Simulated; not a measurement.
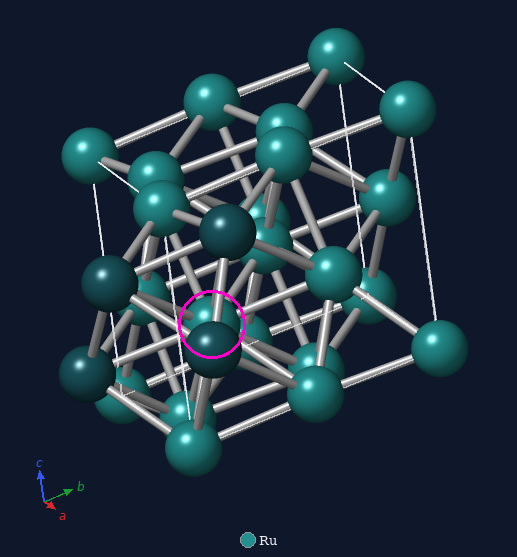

View slightly off an axis, drawn as a ball-and-stick model. Lines trace the edges of the unit cell. The neighbours of the ringed atom that lie outside the box are added in fainter colours.

The lattice constants are a = 5.209 Å, b = 5.563 Å, c = 5.167 Å, α = 77.32°, β = 116.74°, γ = 73.89°.

### How many atoms make up the cell?

8 (ruthenium), counting shared atoms by their share.

### Name the symmetric structure of which this is a distorted version.

It is a distorted form of a primitive hexagonal structure, space group P6_3/mmc (No. 194) within 0.25 Å: hexagonal close-packed (Mg type).

The picture shows a known structure type with the cell strained and the atoms shaken on purpose; the geometry isn't optimised. An electronic-structure calculation with the program was run on it.

At this level of theory the cell isn't at rest (stretched, at -22 GPa and force components up to 1.1 eV/Å), so its distances can differ from those at equilibrium, the more so the softer the solid.

The run behind this (8 atoms in its input) took 86 s on 2 threads (processor not recorded). Command: `dft run input.yaml --threads 2 --pin off --max-ram 2560MiB --backend cpu --events-out ev --progress --plain --runs-dir out`. The program was a development build.
